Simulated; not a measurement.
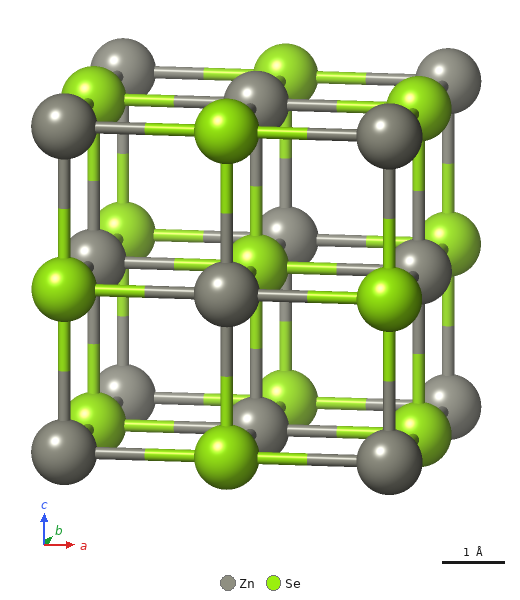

The starting point is crystalline ZnSe (a generated structure, set up in Fm-3m). The picture is a ball-and-stick view of the conventional cell (4 times the calculation's cell), seen slightly off an axis. Lengths and directions refer to the drawn axes.

Theory: DFT, PBE, PAW with the program's default frozen-core files, scalar-relativistic. Settings: plane-wave cutoff 420 eV; k-point mesh 13 × 13 × 13; occupations fermi dirac; smearing width 0.08 eV; no spin polarisation.

Change: All lengths are scaled by +2.0 % (volume +6.0 %), the atoms keeping their fractional coordinates. No relaxation follows.

Input
```yaml
crystal:
  lattice:
    - [0.0, 2.7362507069, 2.7362507069]
    - [2.7362507069, 0.0, 2.7362507069]
    - [2.7362507069, 2.7362507069, 0.0]
  atoms:
    - { symbol: Zn, position: [0.0, 0.0, 0.0] }
    - { symbol: Se, position: [0.5, 0.5, 0.5] }
kpoints:
  mp_grid: { grid: [13, 13, 13] }
scf:
  occupations: { method: fermi_dirac, width: 0.08 }
hamiltonian:
  xc: pbe
  pseudopotentials: { kind: paw }
output:
  forces: true
  stress: true
  eigenvalues: true
  efg: { contact_densities: true }
```

Launched with:
```bash
dft run input.yaml --threads 1 --pin off --max-ram 2048MiB --backend cpu --events-out ev --progress --plain --runs-dir out
```

> What does the calculation give for the changed structure?

Energy change: +13.5 meV per atom. Pressure: 0.0 GPa before, −3.5 GPa after. All forces vanish by symmetry. Among the bonded contacts that change: Se–Zn 2.684 → 2.736 Å. The space group stays Fm-3m (No. 225).

The changed structure in the same view:

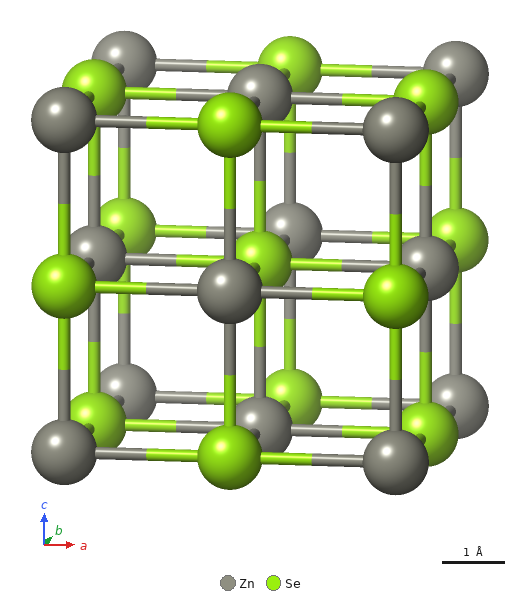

Of two timed runs behind this (inputs of 2 atoms), the shorter took 6.1 s of wall time and the longer 22 s, on one thread (processor not recorded). The program was a development build.
